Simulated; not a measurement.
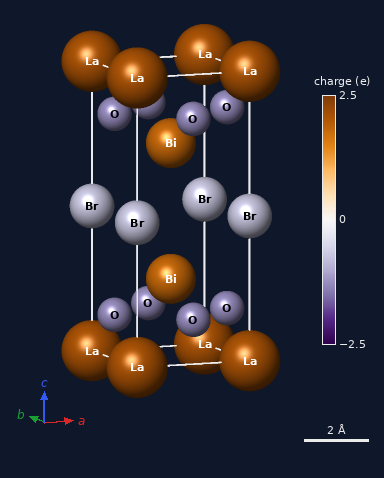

The figure gives a spheres-only picture of the atoms, viewed slightly off an axis. Lines trace the edges of the simulation cell. The atoms of this LaBi₂BrO₄ cell are coloured by their Bader charge.

Calculation details: DFT, PAW plane waves, PBE; plane-wave cutoff 420 eV, a 7×7×3 sampling of the Brillouin zone, Fermi-Dirac smearing of 0.1 eV, no spin polarisation. The pressure of the cell is 16 GPa.

### Which atoms are positive and which negative?

Most positive: La; most negative: O. Charges: about La +2.1 e; Bi +1.8 e; Br -0.7 e; O -1.3 e.

The geometry is that of a generated cell, made by putting these elements into a known structure type (the compound may or may not exist in this form), without relaxation. A calculation with the program used it as input.

At this level of theory the cell isn't at rest (compressed, at 16 GPa and force components up to 1.9 eV/Å), so its distances can differ from those at equilibrium, the more so the softer the solid.

The run behind this (8 atoms in its input) took 76 s of wall time on one thread (processor not recorded). The program was a development build.
